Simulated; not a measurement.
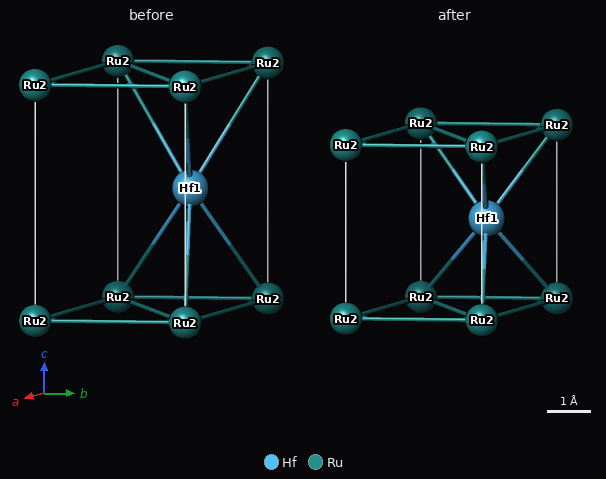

The structure of solid HfRu (a generated structure, set up in P-6m2) (coarse preliminary run) before (left) and after (right) a relaxation, at one scale.

A ball-and-stick model of the cell of the calculation, seen from a free direction.

Level of theory: DFT PBE, scalar-relativistic, plane waves, PAW.

Input
```yaml
crystal:
  lattice:
    - [3.49657492, 0.0, 0.0]
    - [-1.74828746, 3.0281227, 0.0]
    - [0.0, 0.0, 5.59296899]
  atoms:
    - { symbol: Hf, position: [0.33333333, 0.66666667, 0.5] }
    - { symbol: Ru, position: [0.0, 0.0, 0.0] }
basis:
  ecutwfc: 420
kpoints:
  mp_grid: { grid: [6, 6, 4] }
hamiltonian:
  xc: pbe
scf:
  occupations: { method: gaussian, width: 0.1 }
  lower_state_search: "off"
output:
  forces: true
  stress: true
  eigenvalues: true
relax:
  adjacent_minimum: "off"
  f_tol: 0.04
  max_steps: 70
  cell: { stress_tol: 0.4 }
```

Command:
```bash
dft run input.yaml --threads 1 --pin off --max-ram 2560MiB --backend cpu --events-out ev --progress --plain --runs-dir out
```

Summarise the run.

Answer. After 7 accepted moves (9 points after the start) the energy has fallen by 1938 meV per atom. All forces vanish by symmetry, so only the cell relaxes. Pressure: −28.27 GPa at the start and −0.06 GPa at the end. The line search rejected the trial step at point 7 of the run, counted from 0. The SCF was repeated once at an unchanged geometry on a basis and grid sized afresh for the cell, which shifted the energy by 1.9 meV per atom at most. No atom moves by more than 0.005 Å relative to the cell. The drawn cell changes as follows: a = b 3.497 → 3.170 Å (−9.3 %), c 5.593 → 4.115 Å (−26.4 %); the volume changes by −39.5 %. Near-neighbour distances that change, for instance: Hf1–Ru2 3.449 → 2.754 Å, Ru2–Ru2 3.497 → 3.170 Å, Hf1–Hf1 3.497 → 3.170 Å. The space group stays P-6m2 (No. 187). The run took 67 s on 1 thread of Intel(R) Xeon(R) Processor @ 2.50GHz (Skylake/Cascade Lake), on a shared host, peak memory 0.38 GiB.
